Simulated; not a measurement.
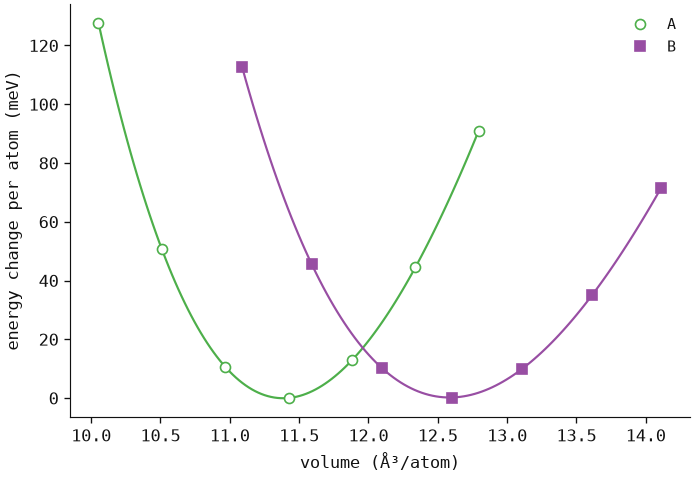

The figure compares two calculations of the energy against volume, each curve from its own zero. The first is for Co, space group Pm-3m (No. 221).

The cell holds 1 atom.

How it was computed, with an electronic-structure code: plane-wave DFT, scalar-relativistic PAW made under PBE with cores redone for the functional, no dispersion; the given relaxed cell is scaled uniformly, energy at zero smearing counts from the unscaled cell, pressure at the given Fermi-Dirac smearing is positive in compression. Level: r2SCAN, no spin polarisation.

| setting | value |
| --- | --- |
| wave cutoff | 500 eV |
| smearing width | 0.1 eV |
| k mesh | 16×16×16 |

In the second, the level changes from r2SCAN without spin to r2SCAN with spin, each curve being scaled from that level's own relaxed cell. The second calculation uses k mesh 15×15×15 and smearing width 0.05 eV.

Q: Which of A and B is the second calculation, and what did the change do?

A: B. The equilibrium volume rises from 11.39 to 12.59 Å³/atom (+11 %) and the bulk modulus falls from 208 to 156 GPa (−25 %). The moments swell the lattice: the magnetovolume effect. The second run's state is ferromagnetic.

For r2SCAN without spin, limits of the calculation: held non-magnetic: a magnetic state may lie lower.

For r2SCAN with spin, limits of the calculation: search for a lower magnetic state is off.

V0 and the bulk modulus come from third-order Birch–Murnaghan fits.

Run times: 14 timed runs behind this (r2SCAN equation of state) needed 4.2 to 22 s of wall time each (median 12 s), on one thread of Intel Xeon Platinum 8259CL (Skylake/Cascade Lake). Launch command: `dft run input.yaml --threads 1 --pin off --max-ram 3584MiB --backend cpu --events-out ev --progress --plain --runs-dir out`. The hosts were shared, so the times are rough. The program was a development build.
